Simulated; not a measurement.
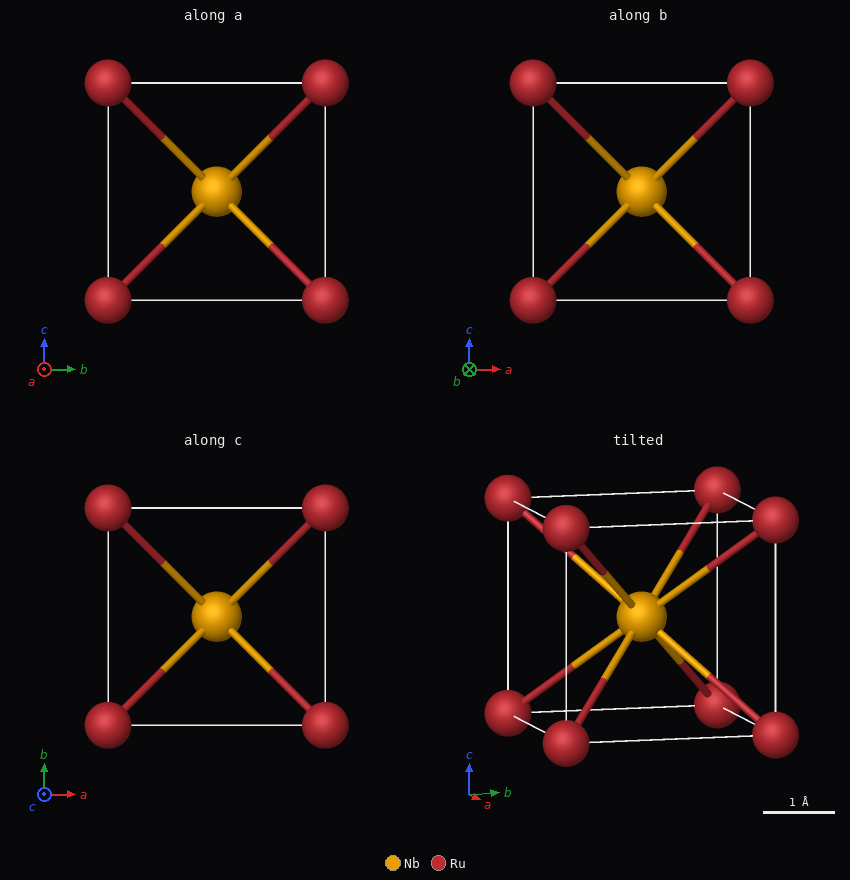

The figure gives a ball-and-stick picture of the atoms, viewed along the a axis, along the b axis, along the c axis and slightly off an axis. The lines enclose the conventional unit cell; boundary atoms appear with their images.

Lattice parameters: a = 3.0980 Å, b = 3.0980 Å, c = 3.0980 Å, α = 90.000°, β = 90.000°, γ = 90.000°.

Put the structure into a CIF with its space group and independent sites.

```cif
data_structure
_symmetry_space_group_name_H-M 'P m -3 m'
_symmetry_Int_Tables_number 221
_cell_length_a 3.0980
_cell_length_b 3.0980
_cell_length_c 3.0980
_cell_angle_alpha 90.000
_cell_angle_beta 90.000
_cell_angle_gamma 90.000
_cell_volume 29.73
loop_
_atom_site_label
_atom_site_type_symbol
_atom_site_symmetry_multiplicity
_atom_site_Wyckoff_symbol
_atom_site_fract_x
_atom_site_fract_y
_atom_site_fract_z
_atom_site_occupancy
Nb1 Nb 1 b 0.5000 0.5000 0.5000 1
Ru1 Ru 1 a 0.0000 0.0000 0.0000 1
```

Shown is a generated cell, made by putting these elements into a known structure type (the compound may or may not exist in this form), as it stood before any relaxation. The program was used for an electronic-structure calculation on it.

At this level of theory the cell isn't at rest (compressed, at 20 GPa), so its distances can differ from those at equilibrium, the more so the softer the solid.

The run behind this (2 atoms in its input) took 12 s (wall time) on one thread (processor not recorded). The program was a development build.
